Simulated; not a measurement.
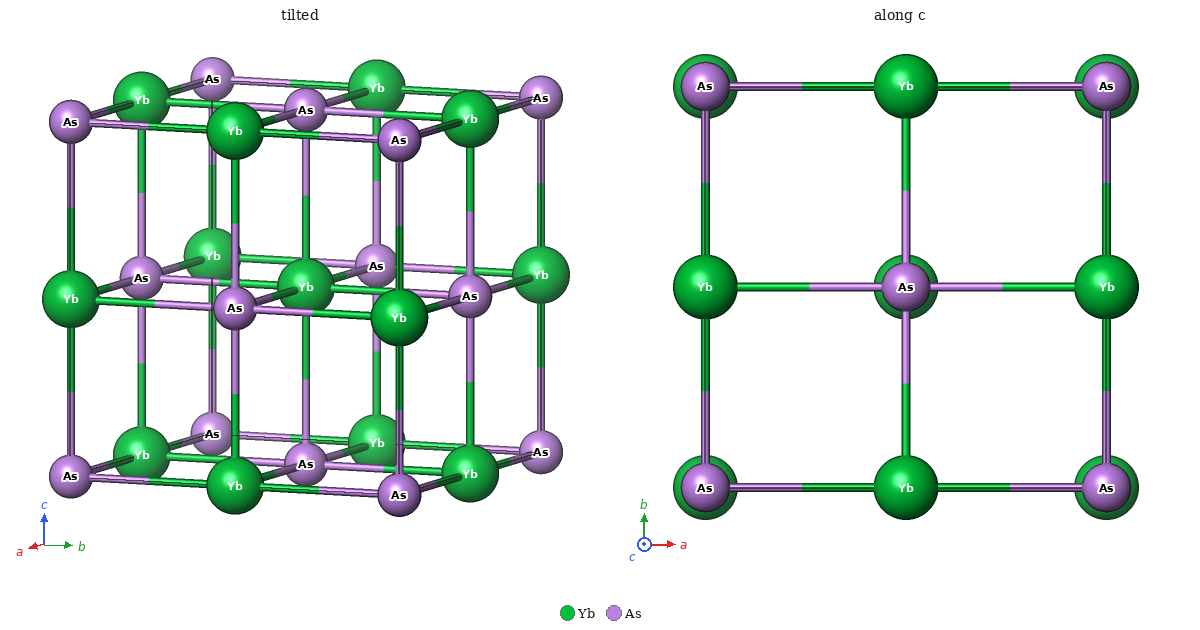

The structure above is drawn in ball-and-stick style and viewed slightly off an axis and along the c axis. The edges of the conventional unit cell are marked. Cell: a = 5.67 Å, b = 5.67 Å, c = 5.67 Å, α = 90.00°, β = 90.00°, γ = 90.00°.

What is drawn is a generated cell, made by putting these elements into a known structure type (the compound may or may not exist in this form); it hasn't been relaxed. A calculation with the program used it as input.

**State composition, symmetry and coordination.**

Its composition is YbAs. The atoms follow space group Fm-3m (No. 225); the Bravais lattice is face-centred cubic. Among the common structure types it is rock salt (NaCl type). One cell contains 4 Yb, 4 As, 8 atoms in all. The coordination shell of Yb holds six As in an octahedral arrangement at about 2.8 Å. Each As atom has six Yb in an octahedral arrangement at about 2.8 Å around it. The bonds build a three-dimensional framework.

Results below were computed with DFT, PAW plane waves, PBE, spin-orbit; the settings were a 420 eV plane-wave basis, k-points about 0.32 Å⁻¹ apart, Fermi-Dirac smearing of 0.1 eV, no moments seeded, so the run stays non-magnetic, spinor wavefunctions.

**What does the calculation say: metal or gapped?**

No gap: in this calculation bands cross the Fermi level.

**How are the electrons shared out in a Bader analysis?**

Yb +1.48 e; As -1.48 e.

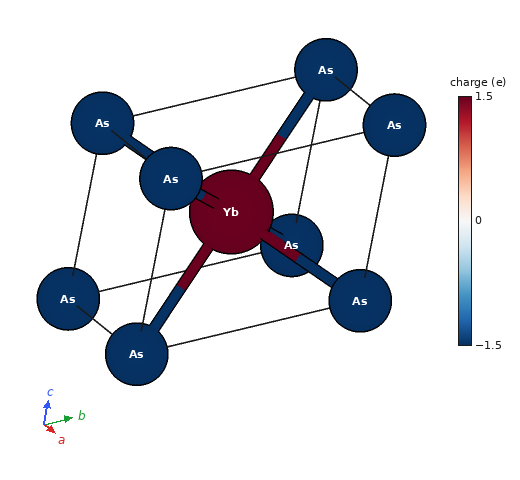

The atoms coloured by those charges. The run's cell of 2 atoms is drawn, so axes and origin can differ from the first picture.

**Is the structure in equilibrium?**

No. All forces vanish to within 0.01 eV/Å. The pressure is 4.4 GPa, so the cell would expand.

Timing: the run behind this (2 atoms in its input) took 10 s of wall time on 2 threads (processor not recorded). The program was a development build.
